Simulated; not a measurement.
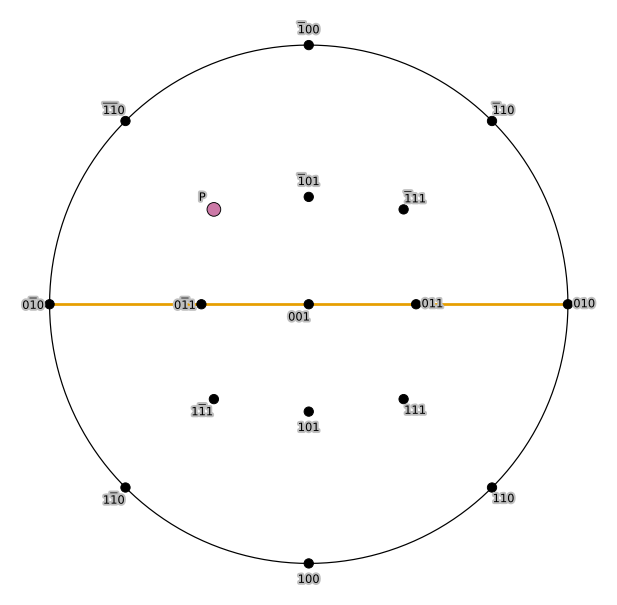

Stereographic projection of plane normals (upper hemisphere) centred on (0 0 1). Crystal: LiClO4, a model structure set up as the input of an electronic-structure calculation (not necessarily at equilibrium). The drawing is computed from the coordinates (standard cell, symmetry found to 0.002 Å).

a = 6.771 Å, b = 6.771 Å, c = 6.771 Å, α = 90.00°, β = 90.00°, γ = 90.00°.

Index the pole marked P.

P is (−1 −1 1), 54.7° from the centre.

Which zone does the coloured great circle trace?

The zone [1 0 0]: its poles satisfy h = 0.

What is the angle between the normals of (0 −1 1) and (−1 −1 1), and what are their d_hkl = 1/|g|?

35.3°; d = 4.788 Å and 3.909 Å.
